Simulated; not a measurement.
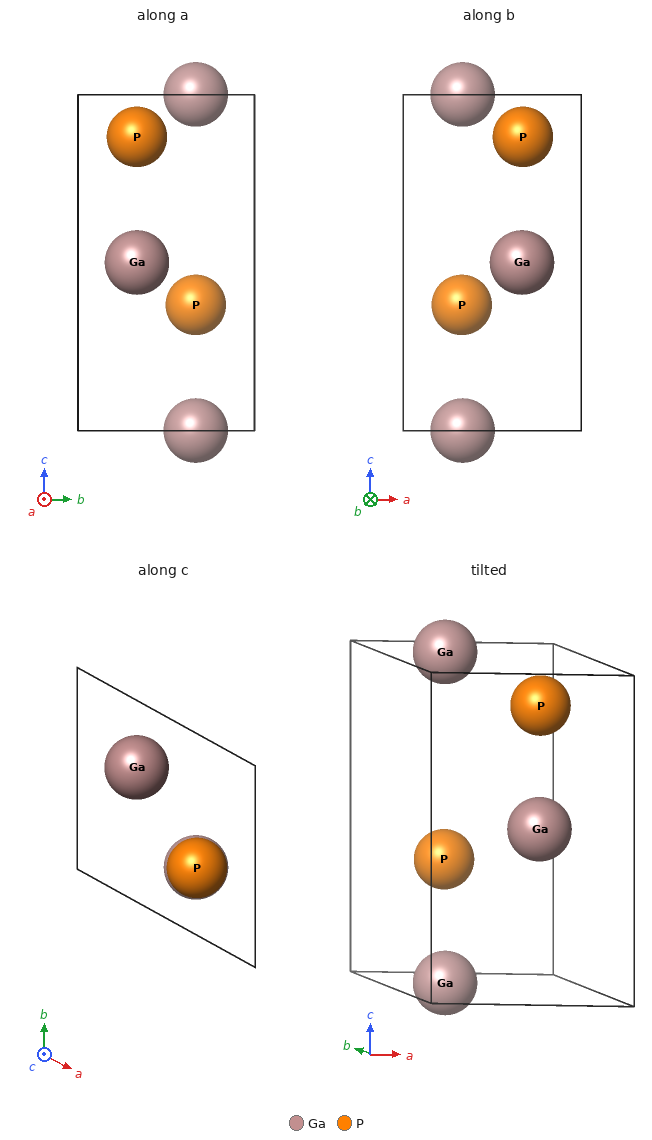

A spheres-only rendering, viewed along the a axis, along the b axis, along the c axis and slightly off an axis. One unit cell is framed, with atoms on its boundary repeated.

Lattice parameters: a = 3.8424 Å, b = 3.8006 Å, c = 6.3370 Å, α = 90.000°, β = 90.000°, γ = 118.922°.

### Give the structure in the form of a CIF in P1 with every atom of the cell, with free fractional coordinates to two decimals.

```cif
data_structure
_symmetry_space_group_name_H-M 'P 1'
_symmetry_Int_Tables_number 1
_cell_length_a 3.8424
_cell_length_b 3.8006
_cell_length_c 6.3370
_cell_angle_alpha 90.000
_cell_angle_beta 90.000
_cell_angle_gamma 118.922
_cell_volume 81.00
loop_
_atom_site_label
_atom_site_type_symbol
_atom_site_fract_x
_atom_site_fract_y
_atom_site_fract_z
_atom_site_occupancy
Ga1 Ga 0.33 0.67 0.00 1
Ga2 Ga 0.67 0.33 0.50 1
P1 P 0.33 0.67 0.37 1
P2 P 0.67 0.33 0.87 1
```

Its origin is a structure type filled with these elements by a generator (whether the compound takes this form wasn't checked). The cell was then strained or its atoms displaced on purpose. The program was used for an electronic-structure calculation on it.

The HSE06 single point behind this (4 atoms in its input) took 3.3 min of wall time on 4 threads of Intel Xeon at 2.7 GHz, with a peak memory of 2.9 GiB. Command: `dft run input.yaml --threads 4 --pin off --max-ram 4608MiB --backend cpu --events-out ev --progress --plain --runs-dir out`. The host was shared, and the program was a development build.
